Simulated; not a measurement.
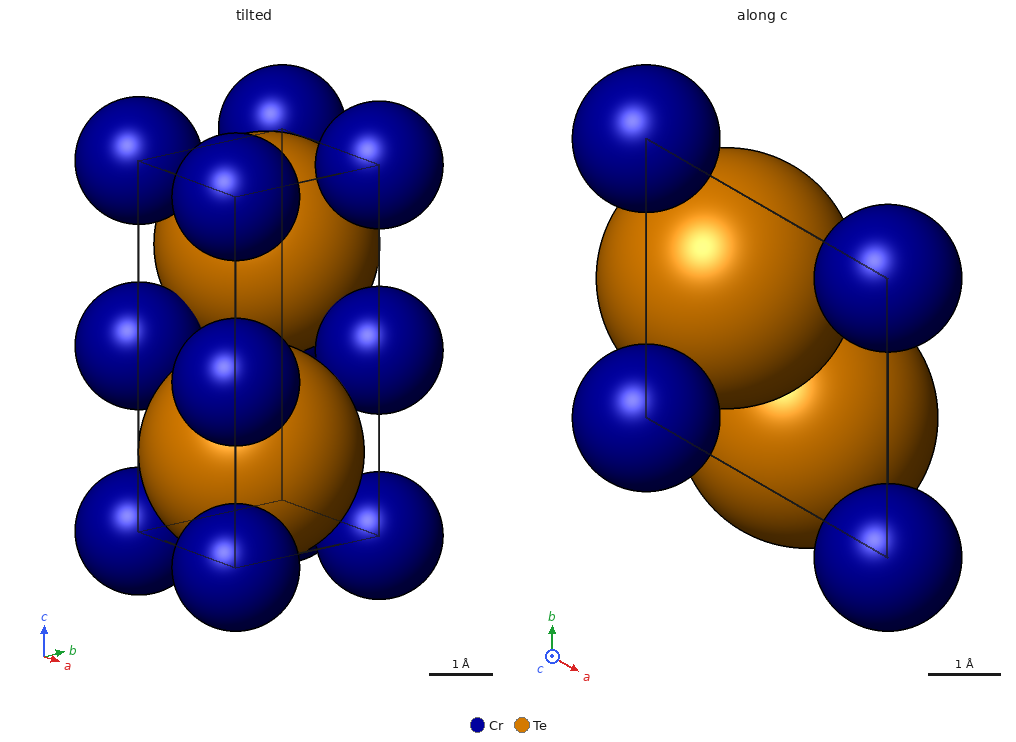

An orthographic space-filling view of the structure, slightly off an axis and along the c axis. The frame is the conventional unit cell; atoms at its boundary are shown with their periodic copies. Cell: a = 3.89 Å, b = 3.89 Å, c = 6.05 Å, α = 90.00°, β = 90.00°, γ = 120.00°.

The geometry is that of a generated cell, made by putting these elements into a known structure type (the compound may or may not exist in this form), without relaxation. It went into a calculation with the program.

Question: Summary of the structure:

Answer: Its composition is CrTe. Symmetry: P6_3/mmc (No. 194), primitive hexagonal lattice. In terms of structure types, this is nickel arsenide (NiAs) type. One cell contains 2 Cr, 2 Te, 4 atoms in all. The Cr atoms are each bonded to six Te in an octahedral arrangement at about 2.7 Å. Te is linked to six Cr in a distorted trigonal prismatic arrangement at about 2.7 Å. Not all metal-metal contacts are counted.

Results below were computed with an electronic-structure code, DFT, PAW plane waves, PBE, spin-orbit; the settings were wavefunction cutoff 420 eV, k-points about 0.27 Å⁻¹ apart, Fermi-Dirac smearing of 0.1 eV, spinor wavefunctions.

Question: Which atoms carry magnetic moments in this run, and how do they order?

Answer: The state reached is antiferromagnetic. Sizes: Cr 2.7 μB; net moment 0.0 μB in the run's cell of 4 atoms.

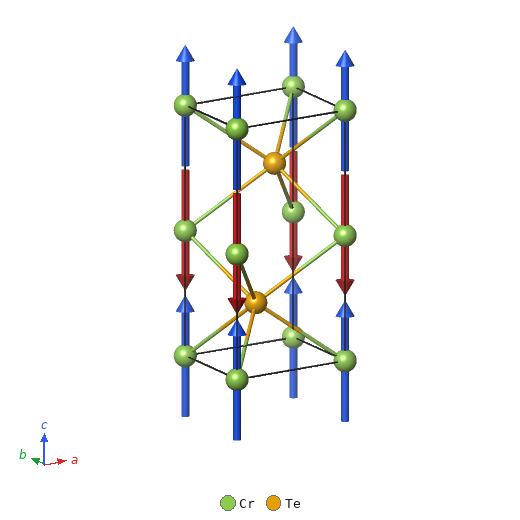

Site moments above 0.25 μB as arrows, small induced ones on non-metal atoms left out (red along the largest or up, blue against, purple across). The run's cell of 4 atoms is drawn, so axes and origin can differ from the first picture.

Question: Is it conducting or gapped at this level?

Answer: A metal: bands cross the Fermi level.

Question: List the Bader charges.

Answer: Cr +0.74 e; Te -0.74 e.

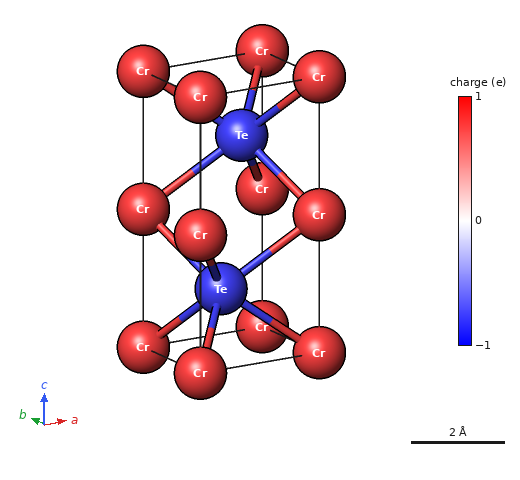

The atoms coloured by those charges. The run's cell of 4 atoms is drawn, so axes and origin can differ from the first picture.

Question: Is the structure in equilibrium?

Answer: No. All forces vanish to within 0.01 eV/Å. The pressure is 6.8 GPa, so the cell would expand.

The run behind this (4 atoms in its input) needed 90 s on 2 threads (processor not recorded). The program was a development build.
